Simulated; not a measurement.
**Eu: band-structure calculation**

System: Eu (1 atom in the cell).
Method: DFT, LDA, all-electron LAPW, scalar-relativistic, spin-polarised.

Figures and captions count atoms from 1; the log counts them from 0 in places.

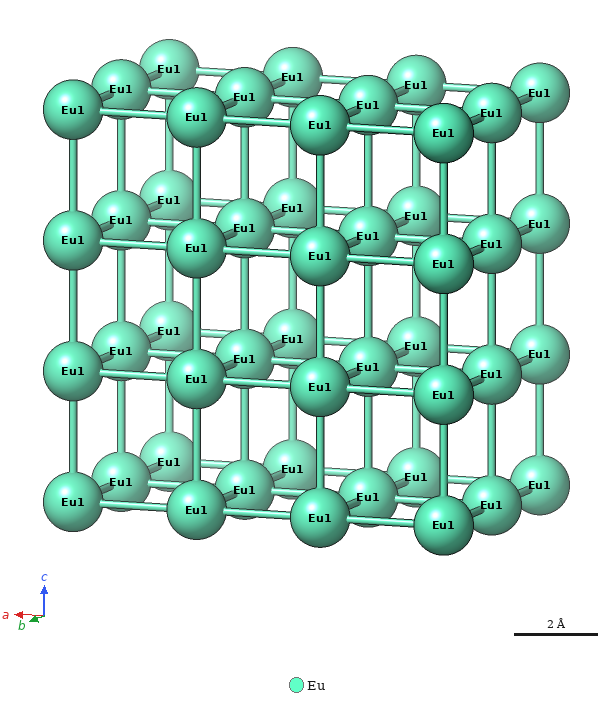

Fig. 1: The structure as given in the input (ball-and-stick view of the cell of the calculation, repeated 3 × 2 × 3, seen at an oblique angle; atoms are numbered from 1 in the order of the input). An atom can appear more than once, as a periodic image.

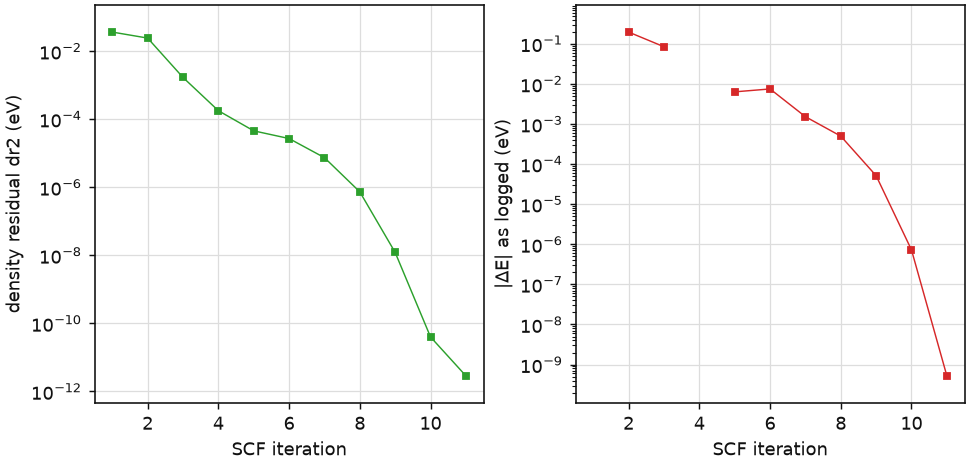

Fig. 2: Convergence of the self-consistent field: density residual dr2 and size of the energy change against the SCF iteration. The residual falls at every step.

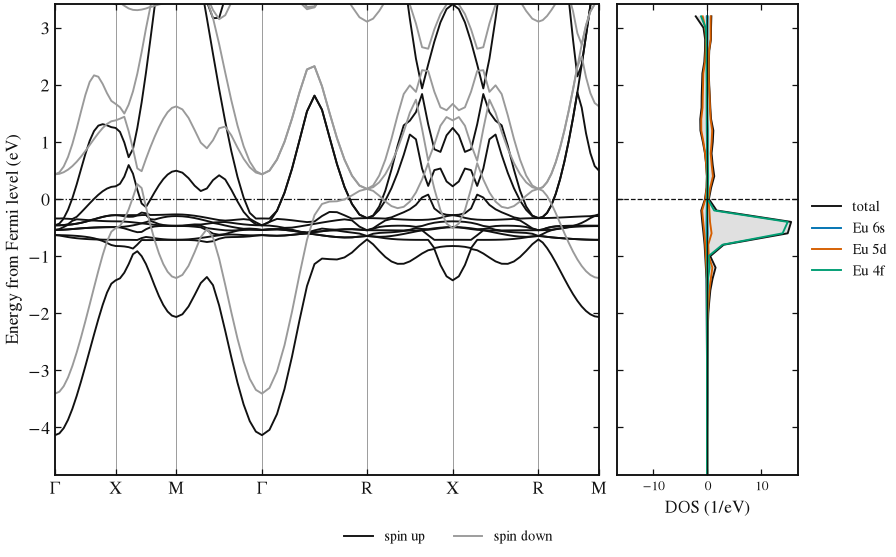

Fig. 3: Band structure along Γ–X–M–Γ–R–X–R–M and density of states (projected on atomic shells), with energies from the Fermi level. Bands cross the Fermi level: a metal at this level of theory.

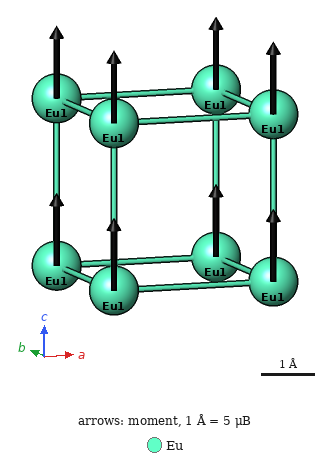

Fig. 4: Magnetic moments of the sites as black arrows (ball-and-stick view of the cell of the calculation, seen at an oblique angle; atoms are numbered from 1 in the order of the input); small moments hardly show. The run is collinear, so the axis drawn is arbitrary. Site moments: Eu1 (7.01 μB). They are counted near the atoms and needn't add up to the moment of the cell.

The input and output of the run follow.

**Input file**
```yaml
crystal:
  lattice:
    - [3.2144439953, 0.0, 0.0]
    - [0.0, 3.2144439953, 0.0]
    - [0.0, 0.0, 3.2144439953]
  atoms:
    - { symbol: Eu, position: [0.0, 0.0, 0.0], spin: 7.0 }
magnetization:
  spin_polarized: true
kpoints:
  mp_grid: { grid: [11, 11, 11] }
  band_path:
    path:
      - [0.0, 0.0, 0.0]
      - [0.0, 0.5, 0.0]
      - [0.5, 0.5, 0.0]
      - [0.0, 0.0, 0.0]
      - [0.5, 0.5, 0.5]
      - [0.0, 0.5, 0.0]
      - [0.5, 0.5, 0.5]
      - [0.5, 0.5, 0.0]
    npoints: 14
scf:
  occupations: { method: fermi_dirac, width: 0.05 }
hamiltonian:
  xc: lda
  pseudopotentials: { kind: all_electron, lapw: { basis_error: 0.001 } }
output:
  forces: true
  stress: true
  eigenvalues: true
  populations: true
  dos: { projected: true, de: 0.2, e_range: [-14, 8] }
```

Run as:
```bash
dft run input.yaml --threads 1 --pin off --max-ram 3072MiB --backend cpu --events-out ev --progress --plain --runs-dir out
```

**What the program printed**
```
Eu: projections on atomic orbitals take those of the free atom 1s2 2s2 2p6 3s2 3p6 3d10 4s2 4p6 4d10 4f7 5s2 5p6 5d0 6s2, of charge +0.00 (hamiltonian.pseudopotentials.projection_atoms)
LAPW: plane waves up to 7.945 Å⁻¹, error target 1.0e-3 eV per atom; small_component_spin mean_spin; Eu in spheres of 1.607 Å, 33 of its electrons in bands, Dirac shells [] (how accurate: hamiltonian.pseudopotentials.lapw.basis_error, Limitations)
Engine: dft, x86_64-unknown-linux-gnu
Pseudopotentials: kind: all_electron
Pseudopotential: Eu, LAPW, valence charge 33, lapw/all_electron/scalar/gaussian/Eu, Koelling and Harmon's equation, gaussian nucleus
Functional definition: SPW92
  exchange = slater_x
  correlation = pw_c
Crystal: 1 atoms, lattice volume = 33.214 Å³
Basis set: ecut = 240.50554485367456 eV, 257 PW (Γ), exchange–correlation at level 2
Bands: 24, of which v1, the nominal top of the filled ones, is band 17 counted from 1 (16 counted from 0)
Symmetry: 48 space group operations
Space group: Pm-3m (ITA 221), of the structure as read, at distance tolerance 3.2e-5 Å
Magnetic group: BNS 221.92 (UNI 1594), of the structure as read, at distance tolerance 3.2e-5 Å
k-points: 56 of 1331
Non-local potential: Eu, projectors of the file, none
Initial density: superposition of atomic densities (chi_scale 0.1, normalization cell)
Starting moments: Σ|m| = 7 μB on 1 of 1 site
Initial wavefunctions: plane waves of lowest kinetic energy (no species holds an atomic orbital)
Functional: x = slater, c = lda
iter 1 solved again at ethr=1.10e-4 eV; its pass at ethr=1.00e-1 eV (dr2=3.62e-2 eV) is discarded
SCF iter   1: F=—  HF=-294869.953002 eV  |F-HF|=—  |Δ(HF+E_count)|=         —  Δρ=5.15e-3 (↑3.33e-3 ↓5.15e-3)  dr2=3.62e-2  dr2_m=1.46e-3  M=7.118 μB ∫|m|=7.120 μB  β_m=0.30  ethr=1.10e-4  ⟨swp⟩=3.0  Hψ=16985  notcnv=0
Mixer restart at iter 1: flushing history
preconditioner: auto → none  [metal: Δε(μ)=0.060 eV  Ē_g=11.406 eV  σ=0.050 eV  W_gap=0.29  n_scr=6 (ndim 8)  ℏωp=25.0 eV  f_vac=0.000  D(μ)=0.64/eV (n_scr^D=0)  sad-step TF]
SCF iter   2: F=—  HF=-294870.148900 eV  |F-HF|=—  |Δ(HF+E_count)|=   1.96e-1  Δρ=4.07e-3 (↑2.76e-3 ↓4.07e-3)  dr2=2.41e-2  dr2_m=9.32e-4  M=7.129 μB ∫|m|=7.131 μB  β_m=0.49  ethr=1.10e-4  ⟨swp⟩=2.5  Hψ=8690  notcnv=0
iter 3 solved again at ethr=5.10e-6 eV; its pass at ethr=7.29e-5 eV (dr2=1.68e-3 eV) is discarded
SCF iter   3: F=—  HF=-294870.233299 eV  |F-HF|=—  |Δ(HF+E_count)|=   8.44e-2  Δρ=1.46e-3 (↑9.15e-4 ↓1.46e-3)  dr2=1.68e-3  dr2_m=2.64e-4  M=7.159 μB ∫|m|=7.160 μB  β_m=0.58  ethr=5.10e-6  ⟨swp⟩=2.0  Hψ=13754  notcnv=0
SCF iter   4: F=—  HF=-294870.249768 eV  |F-HF|=—  |Δ(HF+E_count)|=         —  Δρ=5.52e-4 (↑5.52e-4 ↓4.43e-4)  dr2=1.77e-4  dr2_m=5.56e-5  M=7.167 μB ∫|m|=7.167 μB  β_m=0.58  ethr=5.08e-6  ⟨swp⟩=2.5  Hψ=8413  notcnv=0
the basis was enlarged: its passes take 325.3 KiB over the memory plan, 2 of 2 planned eigensolver slots
SCF iter   5: F=—  HF=-294870.256101 eV  |F-HF|=—  |Δ(HF+E_count)|=   6.33e-3  Δρ=3.95e-4 (↑3.95e-4 ↓2.97e-4)  dr2=4.53e-5  dr2_m=3.09e-5  M=7.170 μB ∫|m|=7.171 μB  β_m=0.79  ethr=5.37e-7  ⟨swp⟩=2.9  Hψ=8365  notcnv=0
SCF iter   6: F=—  HF=-294870.263584 eV  |F-HF|=—  |Δ(HF+E_count)|=   7.48e-3  Δρ=2.57e-4 (↑2.57e-4 ↓2.24e-5)  dr2=2.69e-5  dr2_m=5.06e-6  M=7.174 μB ∫|m|=7.174 μB  β_m=0.65  ethr=1.37e-7  ⟨swp⟩=3.0  Hψ=8368  notcnv=0
SCF iter   7: F=—  HF=-294870.265107 eV  |F-HF|=—  |Δ(HF+E_count)|=   1.52e-3  Δρ=1.30e-4 (↑1.30e-4 ↓2.45e-5)  dr2=7.38e-6  dr2_m=1.38e-6  M=7.175 μB ∫|m|=7.176 μB  β_m=0.83  ethr=8.17e-8  ⟨swp⟩=3.0  Hψ=8371  notcnv=0
SCF iter   8: F=—  HF=-294870.265605 eV  |F-HF|=—  |Δ(HF+E_count)|=   4.98e-4  Δρ=4.01e-5 (↑4.01e-5 ↓1.16e-5)  dr2=7.30e-7  dr2_m=1.46e-7  M=7.176 μB ∫|m|=7.176 μB  β_m=0.91  ethr=2.24e-8  ⟨swp⟩=3.0  Hψ=8375  notcnv=0
SCF iter   9: F=—  HF=-294870.265657 eV  |F-HF|=—  |Δ(HF+E_count)|=   5.13e-5  Δρ=5.22e-6 (↑5.22e-6 ↓2.87e-6)  dr2=1.21e-8  dr2_m=3.62e-9  M=7.176 μB ∫|m|=7.176 μB  β_m=0.96  ethr=2.21e-9  ⟨swp⟩=3.0  Hψ=8371  notcnv=0
SCF iter  10: F=—  HF=-294870.265658 eV  |F-HF|=—  |Δ(HF+E_count)|=   7.24e-7  Δρ=3.83e-7 (↑3.83e-7 ↓3.64e-7)  dr2=3.97e-11  dr2_m=3.76e-11  M=7.176 μB ∫|m|=7.176 μB  β_m=0.98  ethr=3.66e-11  ⟨swp⟩=3.0  Hψ=8372  notcnv=0
SCF iter  11: F=-294870.265658 eV  HF=-294870.265658 eV  |F-HF|=2.91e-10  |Δ(HF+E_count)|=  5.24e-10  Δρ=9.69e-8 (↑9.69e-8 ↓2.33e-8)  dr2=2.86e-12  dr2_m=9.46e-13  M=7.176 μB ∫|m|=7.176 μB  ethr=4.13e-12 (applied; sched 1.00e-12)  ⟨swp⟩=2.0  Hψ=7831  notcnv=0
SCF 1 converged in 11 iterations: F = -294870.265658 eV  dr2 = 2.86e-12
NSCF: frozen V_eff on 99 k-points
SCF converged after 11 iterations
Magnetization: 7.1757 μB (20.0879 up, 12.9121 down)
Absolute magnetization: 7.1764 μB (∫|ρ↑−ρ↓|)
Spin contamination: 0.0060 ħ² per cell (⟨S²⟩ above its minimum at these occupations)
Per-site moments (μB) at R_I (Å): [(7.008954818275047, 1.6072219737005176)]
Free energy (F): -294870.265658 eV
Harris-Foulkes:  -294870.265658 eV  (|F-HF|=2.91e-10)
Internal energy: -294870.257057 eV  (E = F + TS)
E sigma→0 (E₀):  -294870.261357 eV
Entropy (-TS):   -0.008600 eV (-8.600 meV/atom)
Fermi energy:    13.640519 eV
--- Per-component energies (eV) ---
  E_band       = -2565.085131
  E_kinetic    = 319584.172563
  E_xc         = -6419.394136
  E_electrostatic = -608035.035484  (all electrons and nuclei)
  E_smearing   = -0.008600  (= −TS)
  E_closure    = 0.000000  (closes the sum)
  E_atoms      = -294860.212509  (free atoms, spherical and without spin; not in F)
  Σ components = -294870.265658   (vs F -294870.265658, Δ=0.00e0)
  Basis errors (estimates in eV, not in F): energy 1.2e-4 per atom: plane waves 7.7e-5 (4.4e-5 summed), levels above the bands 2.6e-37, relativity 8.7e-8, radial functions 4.3e-5, core shells 2.1e-7; eigenvalues (radial functions only) 1.4e-6; not estimated: angular momenta, meshes, grids; target (lapw.basis_error) 1.0e-3; muffin-tin radii Eu 1.607 Å
--- Forces (eV/Å), atoms counted from 1 ---
  atom   1  Eu    -0.00000000    -0.00000000     0.00000000
  max |Σ_I F_I| component: 1.97e-31 eV/Å
--- Stress (GPa, compression-positive) ---
        0.119193      -0.000000       0.000000
       -0.000000       0.119193       0.000000
        0.000000       0.000000       0.119193
  P = ⅓ Tr σ = 0.1192 GPa (1.192 kbar)
--- Band table (eV; the first three rows and the last of 112) ---
  k-point 0 ↑: bands = ["-241.8000", "-241.8000", "-241.8000", "-118.8386", "-118.8386", "-118.8190", "-118.8190", "-118.8190", "-27.8471", "-6.0277", "-6.0277", "-6.0277", "9.5058", "13.0092", "13.0092", "13.1001", "13.1001", "13.1001", "13.1803", "13.1803", "13.1803", "13.3007", "20.5247", "20.5247"]
  k-point 1 ↑: bands = ["-241.8000", "-241.8000", "-241.8000", "-118.8386", "-118.8386", "-118.8190", "-118.8190", "-118.8190", "-27.8379", "-6.1454", "-6.0178", "-6.0178", "9.7021", "12.9807", "13.0056", "13.1070", "13.1070", "13.1763", "13.1870", "13.1870", "13.2966", "13.3784", "20.0722", "20.0722"]
  k-point 2 ↑: bands = ["-241.8000", "-241.8000", "-241.8000", "-118.8386", "-118.8386", "-118.8190", "-118.8190", "-118.8190", "-27.8129", "-6.4489", "-5.9910", "-5.9910", "10.2154", "12.9537", "12.9948", "13.1223", "13.1223", "13.2107", "13.2107", "13.2857", "13.3359", "13.9218", "19.1370", "19.1370"]
  k-point 55 ↓: bands = ["-236.4937", "-236.4937", "-236.4937", "-113.6231", "-113.6231", "-113.5887", "-113.5887", "-113.5887", "-24.5447", "-4.7676", "-4.7622", "-4.7622", "13.7639", "13.9130", "13.9130", "16.8681", "17.5469", "17.5469", "17.5552", "17.8767", "17.8902", "17.8902", "21.0831", "23.5790"]
--- Löwdin populations: 1 site ---
  site symbol       q [e]    m [muB]
     0     Eu     62.9871     7.1716
  spilling = 0.000204 (of n_electrons = 63.000000)
```

**Results in brief**

```json
{"quantity": "outcome", "value": "converged"}
{"quantity": "space group (tolerance 0.01 Å)", "value": "Pm-3m (221)"}
{"quantity": "electrons in bands", "value": "33"}
{"quantity": "free energy", "value": "−294870.2657 eV"}
{"quantity": "Fermi energy", "value": "13.641 eV"}
{"quantity": "net moment of the cell", "value": "7.18 μB"}
{"quantity": "integrated absolute moment", "value": "7.18 μB"}
{"quantity": "pressure", "value": "0.12 GPa"}
{"quantity": "electronic character", "value": "metal"}
{"quantity": "largest force (length of the vector)", "value": "under 0.001 eV/Å"}
{"quantity": "hardware", "value": "1 thread of Intel Xeon @ 2.50GHz (Skylake/Cascade Lake), 32 GiB of memory available, shared host"}
{"quantity": "wall time", "value": "45 s"}
{"quantity": "peak memory", "value": "0.43 GiB"}
```
